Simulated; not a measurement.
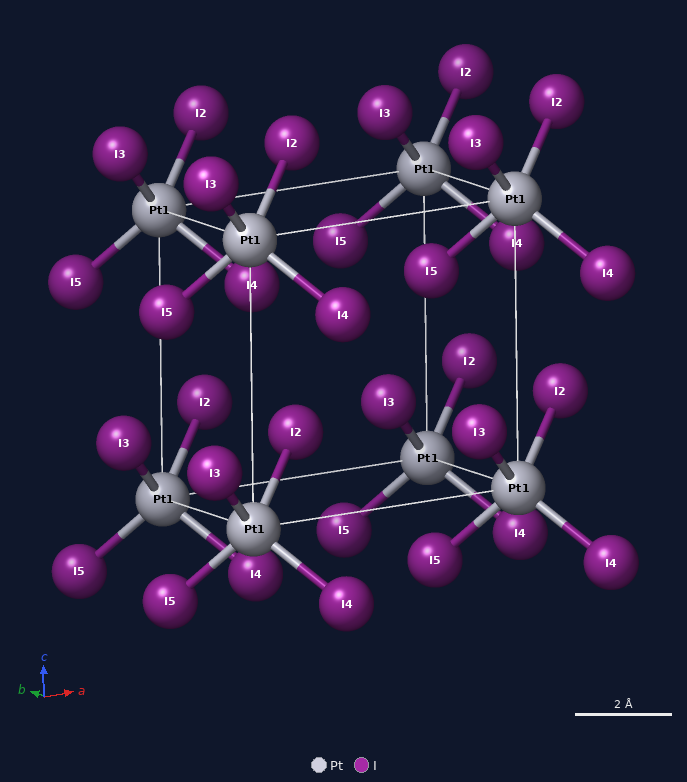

Figure 1. The input geometry of run A (ball-and-stick view of the cell of the calculation, seen slightly off an axis; atoms are numbered from 1 in the order of the input). Near neighbours in the crystal (not all of them lie inside the picture): Pt has 4 I at 2.52 to 2.77 Å; I has 1 Pt at 2.52 to 2.77 Å.

# PtI4: a changed input and its effect

System: PtI4 (P1, 5 atoms in the cell).
Method of run A: DFT with r2SCAN, PAW plane waves, no spin polarisation.

The structure is a generated one, with these elements put on the sites of a known structure type; it need not be a known phase. Text and figures count atoms from 1; the logs count them from 0 in places.

The input, run A:
```yaml
crystal:
  lattice:
    - [5.93683159, 0.04788843, 0.33242271]
    - [0.04788843, 5.97870614, 0.11657773]
    - [0.33242271, 0.11657773, 6.08864111]
  atoms:
    - { symbol: Pt, position: [0.002053, 0.004081, 0.995682] }
    - { symbol: I, position: [0.244943, 0.237863, 0.272423] }
    - { symbol: I, position: [0.761007, 0.719209, 0.253726] }
    - { symbol: I, position: [0.2668, 0.763901, 0.724771] }
    - { symbol: I, position: [0.765117, 0.239713, 0.755725] }
kpoints:
  mp_grid: { grid: [3, 3, 3], shift: [0.5, 0.5, 0.0] }
magnetization:
  spin_polarized: false
scf:
  occupations: { method: methfessel_paxton, width: 0.0121 }
hamiltonian:
  pseudopotentials: { kind: paw }
  xc: r2scan
basis:
  ecutwfc: 500
output:
  forces: true
  stress: true
  eigenvalues: true
```

Command:
```bash
dft run input.yaml --threads 1 --pin off --max-ram 2560MiB --backend cpu --events-out ev --progress --plain --runs-dir out
```

Hardware: 1 thread of Arm Neoverse V1, 24 GiB of memory available, shared host.

Output, shortened to warnings, some set-up lines, iterations and results (run A):
```
Basis set: ecut = 500 eV, 5457 PW (Γ), exchange–correlation on 180×180×180 points (64 copies of the dense FFT grid, shifted against one another)
Symmetry: 1 space group operations
k-points: 14 of 27 (time reversal used)
Initial density: superposition of atomic densities (neutral atoms: chi_scale 0, normalization atom), corrected by the library's trained network
[...]
SCF iter   1: F=—  HF=-42647.757089 eV  |F-HF|=—  |Δ(HF+E_count)|=         —  Δρ=4.83e-3  dr2=5.14e-2  dr2_τ=2.60e-2  ethr=1.77e-3  ⟨swp⟩=9.6  Hψ=3271  notcnv=0
SCF iter   2: F=—  HF=-42647.764918 eV  |F-HF|=—  |Δ(HF+E_count)|=   7.83e-3  S|Δr|=    0.00e0  Δρ=2.55e-3  dr2=1.54e-2  dr2_τ=6.75e-4  ethr=5.98e-5  ⟨swp⟩=3.7  Hψ=1579  …
SCF iter   3: F=—  HF=-42647.762693 eV  |F-HF|=—  |Δ(HF+E_count)|=   2.23e-3  S|Δr|=    0.00e0  Δρ=1.23e-3  dr2=6.75e-3  dr2_τ=5.81e-5  ethr=1.79e-5  ⟨swp⟩=3.9  Hψ=1359  …
SCF iter   4: F=—  HF=-42647.762446 eV  |F-HF|=—  |Δ(HF+E_count)|=   2.46e-4  S|Δr|=    0.00e0  Δρ=9.65e-4  dr2=4.46e-3  dr2_τ=3.17e-5  ethr=7.85e-6  ⟨swp⟩=2.0  Hψ=763  …
SCF iter   5: F=—  HF=-42647.762066 eV  |F-HF|=—  |Δ(HF+E_count)|=   3.80e-4  S|Δr|=    0.00e0  Δρ=7.32e-4  dr2=2.13e-3  dr2_τ=2.50e-5  ethr=5.18e-6  ⟨swp⟩=2.0  Hψ=760  …
[... 5 lines ...]
SCF iter  11: F=—  HF=-42647.761716 eV  |F-HF|=—  |Δ(HF+E_count)|=   1.19e-6  S|Δr|=    0.00e0  Δρ=2.94e-5  dr2=3.76e-6  dr2_τ=5.88e-8  ethr=1.72e-8  ⟨swp⟩=1.0  Hψ=683  …
SCF iter  12: F=—  HF=-42647.761716 eV  |F-HF|=—  |Δ(HF+E_count)|=   2.58e-7  S|Δr|=    0.00e0  Δρ=1.18e-5  dr2=7.83e-7  dr2_τ=8.52e-9  ethr=4.38e-9  ⟨swp⟩=2.9  Hψ=1194  …
SCF iter  13: F=—  HF=-42647.761716 eV  |F-HF|=—  |Δ(HF+E_count)|=   4.70e-8  S|Δr|=    0.00e0  Δρ=7.41e-6  dr2=3.58e-7  dr2_τ=1.71e-9  ethr=9.10e-10  ⟨swp⟩=1.1  Hψ=723  …
SCF iter  14: F=-42647.761716 eV  HF=-42647.761716 eV  |F-HF|=6.85e-8  |Δ(HF+E_count)|=   4.24e-8  S|Δr|=    0.00e0  Δρ=4.28e-6  dr2=8.63e-8  dr2_τ=1.40e-9  ethr=1.16e-10  …
SCF 1 converged in 14 iterations: F = -42647.761716 eV  dr2 = 8.63e-8
SCF converged after 14 iterations
Stability not checked: this state was not tested for a lower state beside it, because cold or Methfessel-Paxton smearing, or corrected tetrahedra, fill the levels in a way that the test cannot read (fill_not_monotonic; see scf.lower_state_search)
Free energy (F): -42647.761716 eV
Harris-Foulkes:  -42647.761716 eV  (|F-HF|=6.85e-8)
Internal energy: -42647.761374 eV  (E = F + TS)
E sigma→0 (E₀):  -42647.761630 eV
Entropy (-TS):   -0.000342 eV (-0.068 meV/atom)
Fermi energy:    4.478523 eV
Step filling:    the computed levels leave a gap of 0.0059 eV = 0.5 smearing widths at the electron count; against every level under it full and every level over it empty, smearing changes F+E_penalty+E_count by -0.146 meV and its σ→0 estimate by -0.060 meV
--- Per-component energies (eV) ---
  E_band       = -2137.578744
  E_kinetic    = 1384.488611
  E_local      = -11922.553129  (includes V_loc(G=0)·N_el)
  E_nonlocal   = -162.393564
  E_hartree    = 5698.571180
  E_xc         = -727.129086
  E_vxc        = -887.873968  (∫ρ·V_xc dr)
  E_paw        = -28831.118021  (= ΣΔE_a)
  E_vpaw       = -2001.133853  (= ΣTr[D̂ρ^β])
  E_aug_tail   = 0.000030  (compensation charges beyond the density's cutoff)
  E_vtau       = 54.753360  (kinetic-family band-sum trace: ∫τ·v_τ [+ j·A + Jᵃ·Aᵃ] dr)
  E_ewald      = -8087.688113
  E_core_change = 0.060718  (= ΣΔE_core)
  E_smearing   = -0.000342  (= −TS)
  E_closure    = -0.000000  (closes the sum)
  Σ components = -42647.761716   (vs F -42647.761716, Δ=0.00e0)
--- Forces (eV/Å), atoms counted from 1 ---
  atom   1  Pt     0.64538037    -0.19409656     0.68414510
  atom   2  I     -0.50504756    -0.48360059    -0.75913550
  atom   3  I      0.09772178     0.32204050    -0.01904387
  atom   4  I     -0.20749873     0.24690796     0.23228801
  atom   5  I     -0.03054233     0.10881718    -0.13831538
  max |Σ_I F_I| component: 6.85e-5 eV/Å
--- Stress (GPa, compression-positive) ---
       -1.898294      -0.739252      -0.292917
       -0.739251      -2.023306      -0.855485
       -0.292918      -0.855486      -1.888929
  P = ⅓ Tr σ = -1.9368 GPa (-19.368 kbar)
```

The input of run B differs as follows (lines with − go, lines with + come):
```diff
-  occupations: { method: methfessel_paxton, width: 0.0121 }
+  occupations: { method: methfessel_paxton, width: 0.15 }
+  mixing: { algorithm: msr1, beta: 0.5 }
```

What does this change do to the results?

The energy of run B (smearing taken to zero) is 0.03 meV per atom lower, which comes mainly from the change of smearing; a solver setting shouldn't move a converged energy. The SCF takes 10 iterations against 14.

Output, shortened to warnings, some set-up lines, iterations and results (run B):
```
Basis set: ecut = 500 eV, 5457 PW (Γ), exchange–correlation on 180×180×180 points (64 copies of the dense FFT grid, shifted against one another)
Symmetry: 1 space group operations
k-points: 14 of 27 (time reversal used)
Initial density: superposition of atomic densities (neutral atoms: chi_scale 0, normalization atom), corrected by the library's trained network
[...]
SCF iter   1: F=—  HF=-42647.756214 eV  |F-HF|=—  |Δ(HF+E_count)|=         —  Δρ=5.00e-3  dr2=5.53e-2  dr2_τ=2.62e-2  ethr=1.77e-3  ⟨swp⟩=8.8  Hψ=3113  notcnv=0  defer=20
SCF iter   2: F=—  HF=-42647.761653 eV  |F-HF|=—  |Δ(HF+E_count)|=   5.44e-3  S|Δr|=    0.00e0  Δρ=2.18e-3  dr2=1.48e-2  dr2_τ=4.83e-4  ethr=6.43e-5  ⟨swp⟩=2.0  Hψ=1115  …
SCF iter   3: F=—  HF=-42647.760714 eV  |F-HF|=—  |Δ(HF+E_count)|=   9.39e-4  S|Δr|=    0.00e0  Δρ=1.03e-3  dr2=3.35e-3  dr2_τ=6.66e-5  ethr=1.72e-5  ⟨swp⟩=1.6  Hψ=838  …
SCF iter   4: F=—  HF=-42647.760704 eV  |F-HF|=—  |Δ(HF+E_count)|=   9.56e-6  S|Δr|=    0.00e0  Δρ=3.90e-4  dr2=7.11e-4  dr2_τ=1.47e-5  ethr=3.89e-6  ⟨swp⟩=1.7  Hψ=794  …
SCF iter   5: F=—  HF=-42647.760661 eV  |F-HF|=—  |Δ(HF+E_count)|=   4.30e-5  S|Δr|=    0.00e0  Δρ=1.77e-4  dr2=1.25e-4  dr2_τ=2.56e-6  ethr=8.27e-7  ⟨swp⟩=1.6  Hψ=1053  …
SCF iter   6: F=—  HF=-42647.760653 eV  |F-HF|=—  |Δ(HF+E_count)|=   8.35e-6  S|Δr|=    0.00e0  Δρ=7.12e-5  dr2=2.55e-5  dr2_τ=2.95e-7  ethr=1.46e-7  ⟨swp⟩=1.4  Hψ=789  …
SCF iter   7: F=—  HF=-42647.760594 eV  |F-HF|=—  |Δ(HF+E_count)|=   5.85e-5  S|Δr|=    0.00e0  Δρ=2.60e-5  dr2=3.20e-6  dr2_τ=6.74e-8  ethr=2.96e-8  ⟨swp⟩=2.2  Hψ=960  …
SCF iter   8: F=—  HF=-42647.760595 eV  |F-HF|=—  |Δ(HF+E_count)|=   4.69e-7  S|Δr|=    0.00e0  Δρ=1.08e-5  dr2=5.27e-7  dr2_τ=2.73e-8  ethr=3.72e-9  ⟨swp⟩=2.0  Hψ=902  …
SCF iter   9: F=—  HF=-42647.760595 eV  |F-HF|=—  |Δ(HF+E_count)|=   7.06e-8  S|Δr|=    0.00e0  Δρ=5.15e-6  dr2=1.39e-7  dr2_τ=4.06e-9  ethr=6.13e-10  ⟨swp⟩=2.0  Hψ=920  …
SCF iter  10: F=-42647.760595 eV  HF=-42647.760595 eV  |F-HF|=5.95e-9  |Δ(HF+E_count)|=   1.12e-8  S|Δr|=    0.00e0  Δρ=1.65e-6  dr2=1.18e-8  dr2_τ=3.65e-10  ethr=1.16e-10  …
SCF 1 converged in 10 iterations: F = -42647.760595 eV  dr2 = 1.18e-8
SCF converged after 10 iterations
Stability not checked: this state was not tested for a lower state beside it, because cold or Methfessel-Paxton smearing, or corrected tetrahedra, fill the levels in a way that the test cannot read (fill_not_monotonic; see scf.lower_state_search)
Free energy (F): -42647.760595 eV
Harris-Foulkes:  -42647.760595 eV  (|F-HF|=5.95e-9)
Internal energy: -42647.765348 eV  (E = F + TS)
E sigma→0 (E₀):  -42647.761783 eV
Entropy (-TS):   0.004754 eV (0.951 meV/atom)
Fermi energy:    4.511721 eV
Step filling:    the computed levels leave a gap of 0.0081 eV = 0.1 smearing widths at the electron count; against every level under it full and every level over it empty, smearing changes F+E_penalty+E_count by +1.280 meV and its σ→0 estimate by +0.092 meV
--- Per-component energies (eV) ---
  E_band       = -2137.568599
  E_kinetic    = 1384.481986
  E_local      = -11922.556141  (includes V_loc(G=0)·N_el)
  E_nonlocal   = -162.393275
  E_hartree    = 5698.580655
  E_xc         = -727.127896
  E_vxc        = -887.871243  (∫ρ·V_xc dr)
  E_paw        = -28831.123310  (= ΣΔE_a)
  E_vpaw       = -2001.143979  (= ΣTr[D̂ρ^β])
  E_aug_tail   = 0.000030  (compensation charges beyond the density's cutoff)
  E_vtau       = 54.752655  (kinetic-family band-sum trace: ∫τ·v_τ [+ j·A + Jᵃ·Aᵃ] dr)
  E_ewald      = -8087.688113
  E_core_change = 0.060718  (= ΣΔE_core)
  E_smearing   = 0.004754  (= −TS)
  E_closure    = -0.000000  (closes the sum)
  Σ components = -42647.760595   (vs F -42647.760595, Δ=0.00e0)
--- Forces (eV/Å), atoms counted from 1 ---
  atom   1  Pt     0.65013526    -0.18619913     0.69990247
  atom   2  I     -0.48812742    -0.48349854    -0.75712413
  atom   3  I      0.09647404     0.33160755    -0.03460817
  atom   4  I     -0.21426261     0.25000689     0.23095068
  atom   5  I     -0.04419412     0.08811680    -0.13911120
  max |Σ_I F_I| component: 3.36e-5 eV/Å
--- Stress (GPa, compression-positive) ---
       -1.910475      -0.763891      -0.309427
       -0.763891      -2.133371      -0.863482
       -0.309428      -0.863482      -1.784139
  P = ⅓ Tr σ = -1.9427 GPa (-19.427 kbar)
```

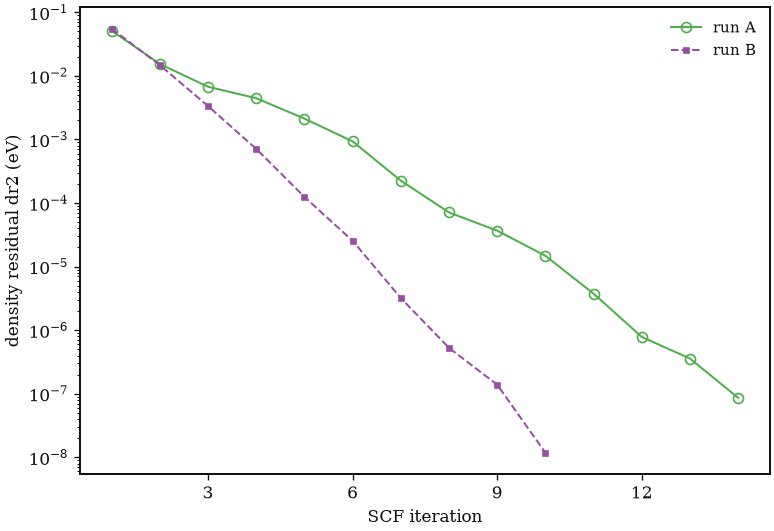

Figure 2. Convergence of the two runs: density residual dr2 against the SCF iteration. Run A takes 14 iterations in all, and run B takes 10.

The two runs side by side:

| quantity | run A | run B |
| --- | --- | --- |
| outcome | converged | converged |
| free energy per atom (eV) | −8529.5523 | −8529.5521 |
| energy per atom, smearing taken to zero (eV) | −8529.5523 | −8529.5524 |
| pressure (GPa) | −1.94 | −1.94 |
| largest force (eV/Å) | 1.032 | 1.022 |
| SCF iterations | 14 | 10 |
| irreducible k-points | 14 | 14 |
| plane waves at Γ | 5457 | 5457 |
| wall time (shared host) | 59 s | 46 s |

For both runs: Spin–orbit coupling is left out, which matters for Pt.
